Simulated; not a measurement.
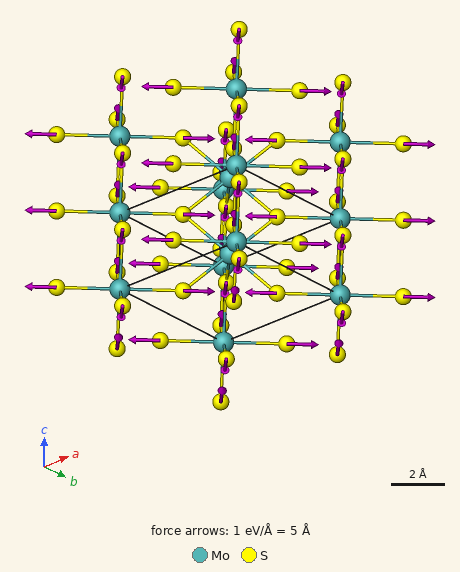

A changed version of a crystal of MoS2 (a generated structure, set up in P4_2/mnm), with the computed forces as purple arrows. Besides, all lengths are scaled by +2.0 % (volume +6.0 %). Style: ball-and-stick. Shown: the cell of the calculation, repeated 1 × 1 × 2 with one cell outlined, from a free direction.

Level of theory: DFT, PBE, PAW with the program's default frozen-core files, scalar-relativistic. Settings: plane-wave cutoff 420 eV; k-point mesh 6 × 6 × 10; occupations fermi dirac; smearing width 0.03 eV; no spin polarisation.

### Describe the distortion and the response.

The atoms keep their fractional coordinates. No relaxation follows. It costs 25.5 meV per atom. Pressure: 0.0 GPa before, −6.9 GPa after. The principal stresses (compression positive) are −6.7 GPa along c and −7.0 GPa across it. The largest forces, 0.25 eV/Å, act on 4 S atoms of the calculation's cell. Some distances before and after: Mo–S 2.396 → 2.443 Å, Mo–S 2.384 → 2.431 Å. The space group stays P4_2/mnm (No. 136).

Cost: of two timed runs behind this (inputs of 6 atoms), the shorter needed 14 s of wall time and the longer 67 s, on 2 threads (processor not recorded). The program was a development build.
